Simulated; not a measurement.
System: Li₃Bi, space group Fm-3m, 4 atoms in the primitive cell, relaxed with r2SCAN; cubic a = 6.701 Å. Starting point: PBE, built-in PAW set, no spin polarisation, no spin-orbit coupling, 4×4×4 k mesh, 420 eV cutoff, fixed occupations. Many-body step: G0W0 with empty bands 224, screening cutoff 120 eV and frequency treatment contour deformation.

In PBE the smallest gap over these k points is 0.36 eV, with direct gaps of 0.98 eV at Γ, 2.25 eV at L and 2.55 eV at X.

### What does G0W0 give?

Over the k points that were corrected, the smallest gap goes from 0.36 eV in PBE (Γ to X) to 0.85 eV in G0W0 (Γ to X), a change of +0.49 eV. Counted from the valence top, the lowest empty level moves by +0.63 eV at Γ, +0.60 eV at L and +0.49 eV at X; over the 6 points that were corrected the shifts run from +0.49 to +0.63 eV: a spread of 0.14 eV on a mean of 0.57 eV, so one scissor shift describes this level only roughly. Only two empty levels a point were corrected, so a higher one could drop under them. Down to 2.9 eV under the top, the filled levels keep their depth under the top to within 0.04 eV.

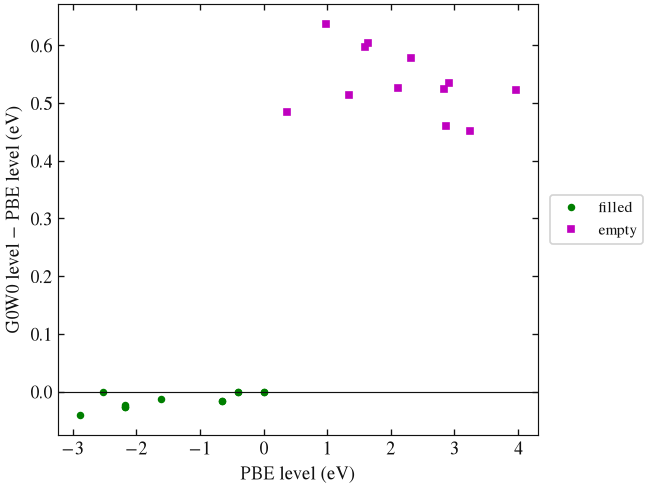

Change of each level from PBE to G0W0 against its PBE energy, both sets counted from their own valence top.

| k point | PBE direct gap (eV) | G0W0 direct gap (eV) |
| --- | --- | --- |
| Γ | 0.98 | 1.61 |
| L | 2.25 | 2.87 |
| X | 2.55 | 3.06 |

The GW screening of so narrow a gap isn't settled on this k mesh. Spin-orbit coupling is left out, which matters for Bi. The k mesh is thin for GW. The cell was built by a generator and needn't be a form met in nature. Bands, cutoffs and mesh are finite, so these values aren't at the basis limit.

Run time: the run behind this (4 atoms in its input) needed 28 s of wall time on 2 threads of Arm Neoverse V2, with a peak memory of 0.46 GiB. Command: `dft run input.yaml --threads 2 --pin off --max-ram 2211MiB --backend cpu --events-out ev --progress --plain --runs-dir out`. The host was shared, and the program was a development build.
